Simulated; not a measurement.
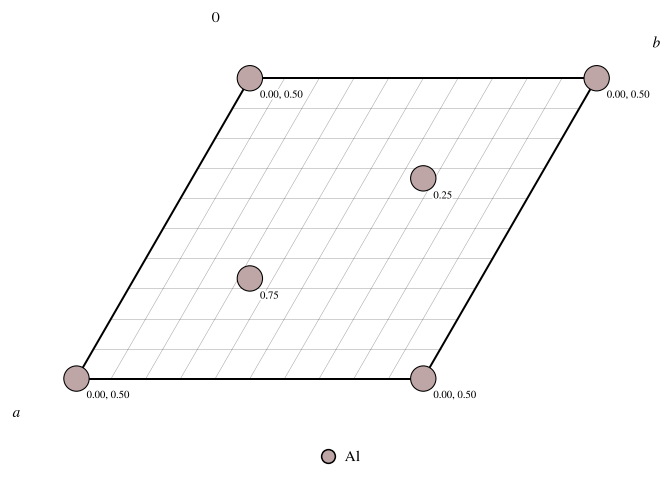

Plan of a unit cell projected along c (a down the page, b across); the numbers are heights as fractions of c, and atoms on the cell's edges are repeated. The grid marks tenths of a and b. Source: the end point of a relaxation with DFT, PBEsol, plane waves (420 eV) with PAW, scalar-relativistic; the starting structure was generated, so it need not be a known form of this composition. Symmetry computed with spglib at a tolerance of 0.002 Å; standard conventional cell.

a = 2.829 Å, b = 2.829 Å, c = 9.371 Å, α = 90.00°, β = 90.00°, γ = 120.00°.

What does the cell contain?

Answer. 4 Al: Al, Z = 4.

Give the fractional coordinates of all atoms, to two places.

Answer.
```
atom     x     y     z
  Al  0.00  0.00  0.00
  Al  0.00  0.00  0.50
  Al  0.33  0.67  0.25
  Al  0.67  0.33  0.75
```

Timing: the PBEsol relaxation behind this (4 atoms in its input) took 9.2 s of wall time on 2 threads of Arm Neoverse V1. The host was shared with other jobs. The program was a development build.
